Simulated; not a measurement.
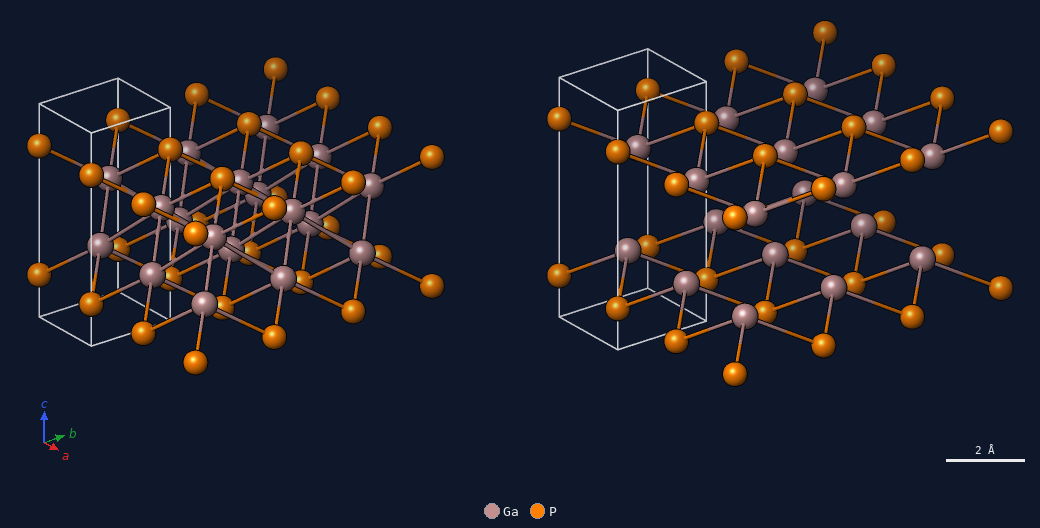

Two geometries of a crystal of GaP (a generated structure, set up in P-3m1) (coarse preliminary run), drawn at one scale. One is the start of a relaxation, the other its converged end. The picture is a ball-and-stick view of the cell of the calculation, repeated 3 × 3 × 1 with one cell outlined, seen slightly off an axis.

All numbers below come from DFT PBE, scalar-relativistic, plane waves, PAW. Set-up: plane-wave cutoff 420 eV; k-point mesh 6 × 6 × 4; occupations gaussian; smearing width 0.1 eV; no spin polarisation; cell and atoms relaxed; force threshold 0.04 eV/Å; at most 70 steps.

Question: Which of the two is the end point?

Answer: The right one is the relaxed one. The largest moves relative to the cell, 0.36 Å, are those of Ga atoms. Largest moves by element: Ga 0.36 Å, P 0.16 Å. The drawn cell changes as follows: a = b 3.391 → 3.812 Å (+12.4 %), c 5.649 → 6.343 Å (+12.3 %); the volume changes by +41.9 %. Near-neighbour distances that change, for instance: Ga–Ga 2.347 → 3.100 Å, Ga–P 2.227 → 2.411 Å, P–P 2.231 → 2.191 Å. Bonds break: Ga–Ga (2.35 → 3.10 Å). Among the angles between lasting bonds that change: P–Ga–P 99.1° → 104.5°, Ga–P–Ga 99.1° → 104.5°, Ga–P–P 118.5° → 114.1°. The space group stays P-3m1 (No. 164). After 8 accepted moves (11 points after the start) the energy has fallen by 3.324 eV per cell of the calculation. The largest force component goes from 3.6 to 0.00092 eV/Å. The pressure goes from 48.02 to −0.01 GPa. The line search rejected the trial step at point 9 of the run, counted from 0. The SCF was repeated twice at an unchanged geometry on a basis and grid sized afresh for the cell, which shifted the energy by 50.7 meV per cell of the calculation at most.

Timing: the PBE cell relaxation behind this (4 atoms in its input) needed 22 s of wall time on one thread of Intel Xeon Platinum 8488C (Sapphire Rapids), with a peak memory of 0.43 GiB. Command: `dft run input.yaml --threads 1 --pin off --max-ram 2560MiB --backend cpu --events-out ev --progress --plain --runs-dir out`. The host was shared, and the program was a development build.
